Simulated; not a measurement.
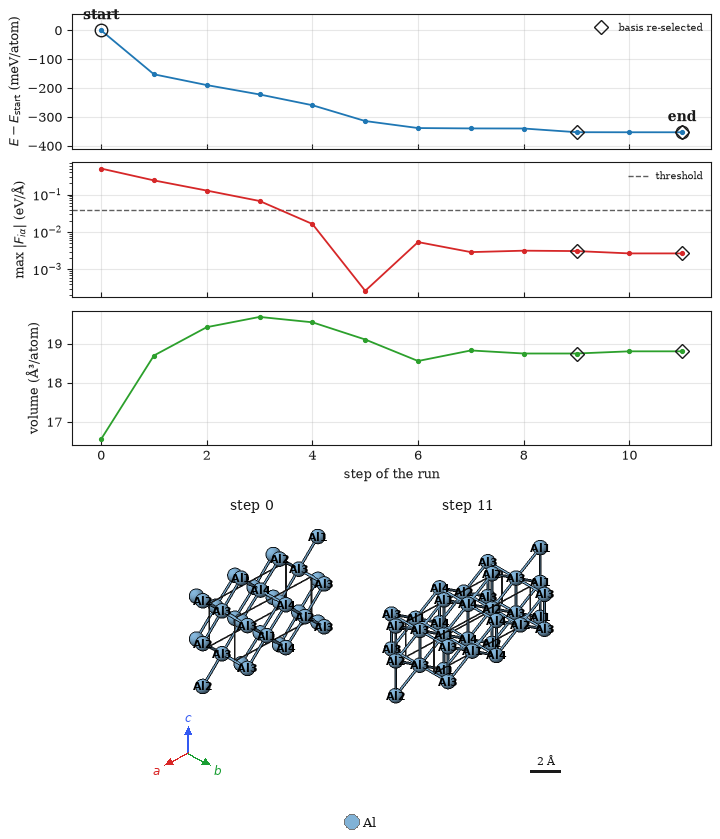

First and last geometry of a relaxation of crystalline Al (a generated structure, set up in Pmma) (coarse preliminary run), with the history of the run. A ball-and-stick model of the cell of the calculation, seen from a free direction.

All numbers below come from an electronic-structure code, DFT PBE, scalar-relativistic, plane waves, PAW.

Input
```yaml
crystal:
  lattice:
    - [7.36972526, 0.0, 0.0]
    - [0.0, 2.52125243, 0.0]
    - [0.0, 0.0, 3.56459348]
  atoms:
    - { symbol: Al, position: [0.75, 0.5, 0.52062309] }
    - { symbol: Al, position: [0.25, 0.5, 0.47937691] }
    - { symbol: Al, position: [0.0, 0.5, 0.0] }
    - { symbol: Al, position: [0.5, 0.5, 0.0] }
basis:
  ecutwfc: 420
kpoints:
  mp_grid: { grid: [4, 6, 6] }
hamiltonian:
  xc: pbe
scf:
  occupations: { method: gaussian, width: 0.1 }
  lower_state_search: "off"
output:
  forces: true
  stress: true
  eigenvalues: true
relax:
  adjacent_minimum: "off"
  f_tol: 0.04
  max_steps: 70
  cell: { stress_tol: 0.4 }
```

Command:
```bash
dft run input.yaml --threads 1 --pin off --max-ram 2560MiB --backend cpu --events-out ev --progress --plain --runs-dir out
```

Question: Did the run converge, and what did it change?

Answer: It converged. The energy falls by 353 meV per atom in 9 accepted moves (11 points after the start). Largest force component: 0.5 eV/Å at the start, 0.0027 eV/Å at the end. The pressure goes from 17.42 to 0.17 GPa. At 2 points the geometry stayed and the basis and grid were re-selected for the new cell (energy shift of 12.8 meV per atom at most each time). The largest moves relative to the cell, 0.061 Å, are those of Al1 and Al2. Al1 goes along −c. The drawn cell changes as follows: a 7.370 → 9.255 Å (+25.6 %), b 2.521 → 2.805 Å (+11.3 %), c 3.565 → 2.897 Å (−18.7 %); the volume changes by +13.5 %. Among the contacts that change: Al1–Al1 3.565 → 2.897 Å, Al1–Al1 (another image) 2.521 → 2.805 Å, Al1–Al3 2.513 → 2.731 Å, Al1–Al3 (another image) 2.615 → 2.729 Å. Among the angles between lasting bonds that change: Al3–Al1–Al4 89.6° → 116.0°, Al3–Al1–Al3 88.1° → 64.1°, Al1–Al4–Al2 91.9° → 115.9°. The space group (tolerance 0.01 Å) goes from Pmma (No. 51) to Cmmm (No. 65). Cost: 29 s on 1 thread of Arm Neoverse V1, with other jobs on the host, peak memory 0.33 GiB.

Limits of the set-up: the k-point mesh may be coarse for a cell with partly filled bands.
